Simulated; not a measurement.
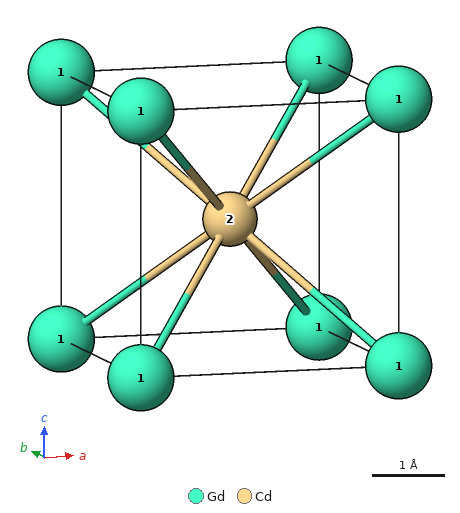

This is a crystal of GdCd (built on the CsCl type). A ball-and-stick model of the cell of the calculation, seen slightly off an axis.

All numbers below come from an electronic-structure code, DFT PBE+U, scalar-relativistic, plane waves, PAW. (plane-wave cutoff 420 eV; k-point mesh 8 × 8 × 8; occupations gaussian; smearing width 0.05 eV; U Gd 6.0 eV; collinear spin)

Now this is done to it. All lengths are scaled by −0.7 % (volume −2.0 %), the atoms keeping their fractional coordinates. No relaxation follows.

> What does the calculation give for the changed structure?

Some distances before and after: Cd–Gd 3.278 → 3.256 Å. The space group stays Pm-3m (No. 221). It costs 1.7 meV per atom. Pressure: 0.0 GPa before, 1.1 GPa after. All forces vanish by symmetry. The absolute magnetisation per cell goes from 7.93 to 7.92 μB (net moment 7.92 and 7.92 μB). It is metallic before and after.

Of two timed runs behind this (PBE+U single point; inputs of 2 atoms), the shorter took 5.8 s of wall time and the longer 6.4 s, on 2 threads of Arm Neoverse V2. The hosts were shared with other jobs. The program was a development build.
